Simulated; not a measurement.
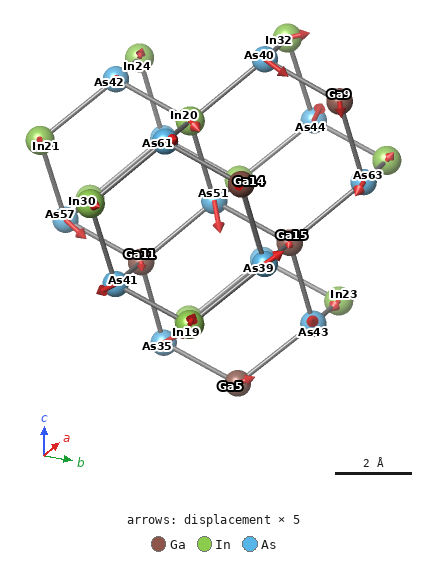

A relaxation of solid Ga$_{15}$In$_{17}$As$_{32}$ (a generated structure, set up in P1). The starting structure is drawn; red arrows show the displacements, 5 times their true length.

Style: ball-and-stick. Shown: the atoms within 5.8 Å of the atom that moves most (axes of the cell of the calculation), from a free direction.

Computed with DFT, PBEsol, PAW, plane waves. (plane-wave cutoff 420 eV; k-point mesh 1 × 1 × 1; mesh shifted by (0.25, 0.25, 0.25); no spin polarisation; cell relaxed at fixed shape; force threshold 0.03 eV/Å; at most 80 steps)

### Atoms of which element are displaced furthest, and by how much?

Arsenic: up to 0.20 Å, against 0.13 Å for indium.

### Describe the change and its energy.

The largest move relative to the cell is that of an As atom, 0.20 Å roughly along −c. Largest moves by element: As 0.20 Å, In 0.13 Å, Ga 0.10 Å. Cell: a = b = c 11.782 → 11.772 Å (−0.1 %). Volume −0.2 %. Near-neighbour distances that change, for instance: As–Ga 2.618 → 2.467 Å, As–Ga 2.596 → 2.468 Å, As–Ga 2.573 → 2.461 Å, As–In 2.522 → 2.628 Å. Among the angles between lasting bonds that change: Ga–As–Ga 108.5° → 113.9°, As–In–As 108.9° → 113.8°, In–As–In 109.9° → 104.9°. The space group stays P1 (No. 1). The energy falls by 44.1 meV per atom in 4 geometry steps. Largest force component: 1.6 eV/Å at the start, 0.018 eV/Å at the end. The pressure goes from 0.72 to −0.01 GPa. The run took 9.6 s on 1 × NVIDIA GB300 Max-Q with 32 threads of Arm Neoverse-V2, peak memory 2.4 GiB.
